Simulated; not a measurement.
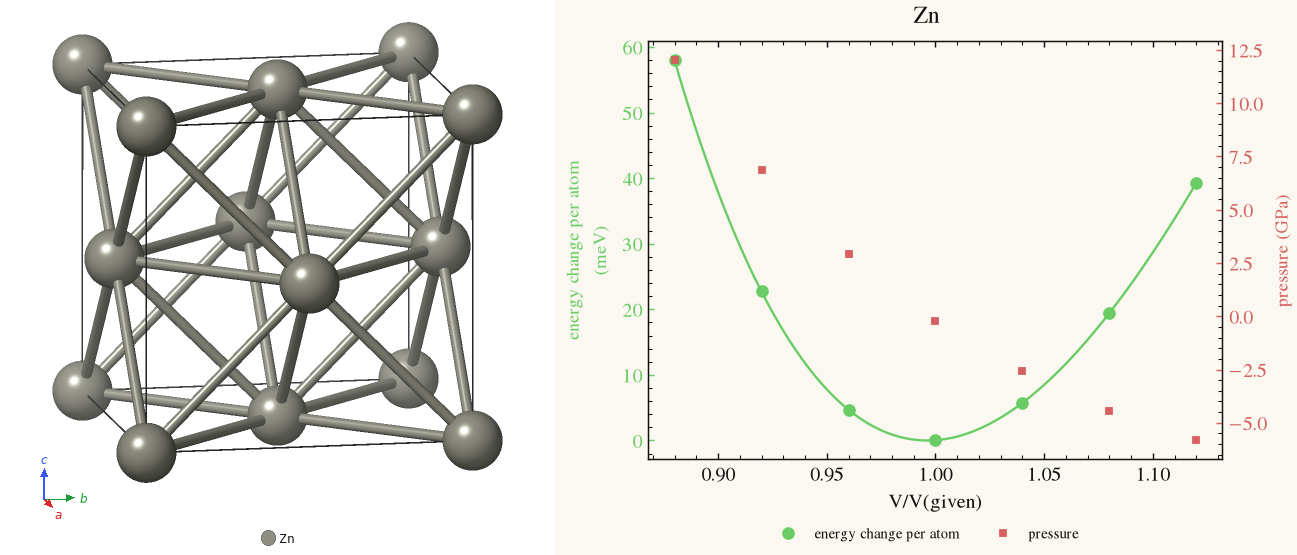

The picture above shows the energy change per atom and pressure against V/V(given) for Zn, space group Fm-3m (No. 225). The conventional cell is drawn beside the plot.

The given structure:
```
CELL_PARAMETERS angstrom
0.00000 1.96569 1.96569
1.96569 0.00000 1.96569
1.96569 1.96569 0.00000
ATOMIC_POSITIONS crystal
Zn 0.00000 0.00000 0.00000
```

How it was computed, with an electronic-structure code: plane-wave DFT, scalar-relativistic PAW made under PBE with cores redone for the functional, no dispersion; the given relaxed cell is scaled uniformly, energy at zero smearing counts from the unscaled cell, pressure at the given Fermi-Dirac smearing is positive in compression. Level: PBE, no spin polarisation.

```json
{"setting": "wave cutoff", "value": "420 eV"}
{"setting": "smearing width", "value": "0.1 eV"}
{"setting": "k mesh", "value": "15×15×15"}
```

V(given) is 15.19 Å³/atom.

### Give the fitted equation-of-state parameters.

A third-order Birch–Murnaghan fit gives V0 = 15.13 Å³/atom, B0 = 69.2 GPa and B′ = 5.4.

### How does the pressure vary with V/V(given)?

It falls from 12.01 GPa at V/V(given) 0.88 to −5.83 GPa at 1.12, and changes sign near 1.00.

Time and hardware: 7 timed runs behind this (PBE equation of state) needed 1.4 to 2.1 s of wall time each (median 1.6 s), on one thread (processor not recorded). The program was a development build.
